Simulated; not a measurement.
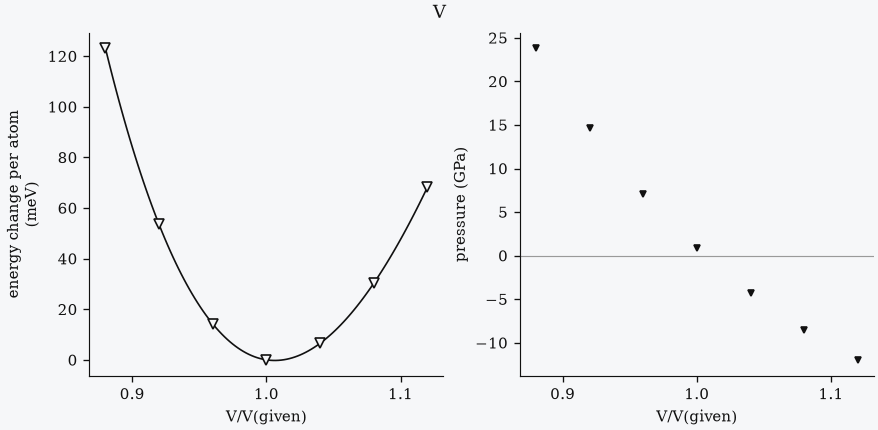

The picture above shows the energy change per atom and pressure against V/V(given) for V, space group Pm-3m (No. 221).

Cell as given: a = 2.444 Å, b = 2.444 Å, c = 2.444 Å, α = 90.00°, β = 90.00°, γ = 90.00°; 1 atom.

How it was computed, with an electronic-structure code: plane-wave DFT, scalar-relativistic PAW made under PBE with cores redone for the functional, no dispersion; the given relaxed cell is scaled uniformly, energy at zero smearing counts from the unscaled cell, pressure at the given Fermi-Dirac smearing is positive in compression. Level: PBE, spin-polarised. The state reached is without moments.

- wave cutoff: 420 eV
- smearing width: 0.05 eV
- k mesh: 21×21×21

V(given) is 14.60 Å³/atom.

### Give the fitted equation-of-state parameters.

A third-order Birch–Murnaghan fit gives V0 = 14.70 Å³/atom, B0 = 138 GPa and B′ = 3.7.

### Read off the course of the pressure.

It falls from 23.80 GPa at V/V(given) 0.88 to −12.03 GPa at 1.12, and changes sign near 1.01.

The computed values:

| V/V(given) | energy change per atom (meV) | pressure (GPa) |
| --- | --- | --- |
| 0.88 | 123 | 23.80 |
| 0.92 | 54 | 14.66 |
| 0.96 | 14 | 7.11 |
| 1.00 | 0 | 0.87 |
| 1.04 | 7 | −4.28 |
| 1.08 | 30 | −8.53 |
| 1.12 | 68 | −12.03 |

Cost: 7 timed runs behind this (PBE equation of state) needed 3 to 4.8 s of wall time each (median 3.5 s), on 2 threads of Arm Neoverse V1. Launch command: `dft run input.yaml --threads 2 --pin off --max-ram 6144MiB --backend cpu --events-out ev --progress --plain --runs-dir out`. The hosts were shared, so the times are rough. The program was a development build.
